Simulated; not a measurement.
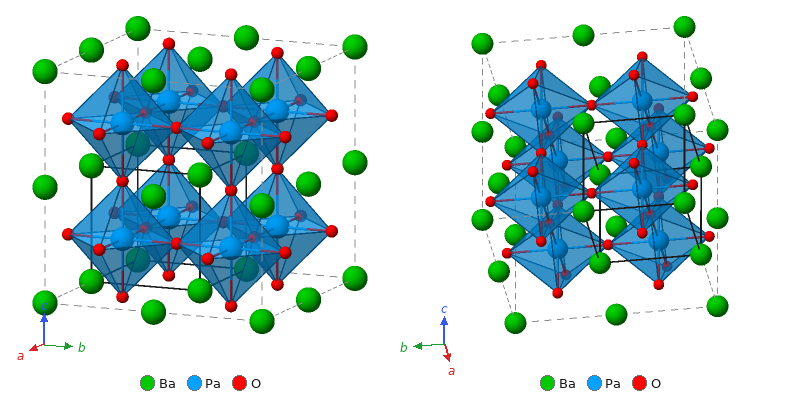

Polyhedra are drawn about Pa (bonds: O–Pa below 2.7 Å); other atoms are plain spheres. Two views of the same piece.

The compound is BaPaO3 (space group Pm-3m, No. 221), taken as the input geometry of an electronic-structure calculation (not necessarily at equilibrium); the starting structure was generated, so it need not be a known form of this composition.

Sharing among the drawn polyhedra:

```csv
site,polyhedron,corner-sharing neighbours,edge-sharing,face-sharing,bond (Å)
Pa,PaO6 octahedron,6,0,0,2.37
```

They form a three-dimensional framework of corner-sharing octahedra.

Cost: the PBE+U single point behind this (5 atoms in its input) took 8.4 s of wall time on 4 threads (processor not recorded). The program was a development build.
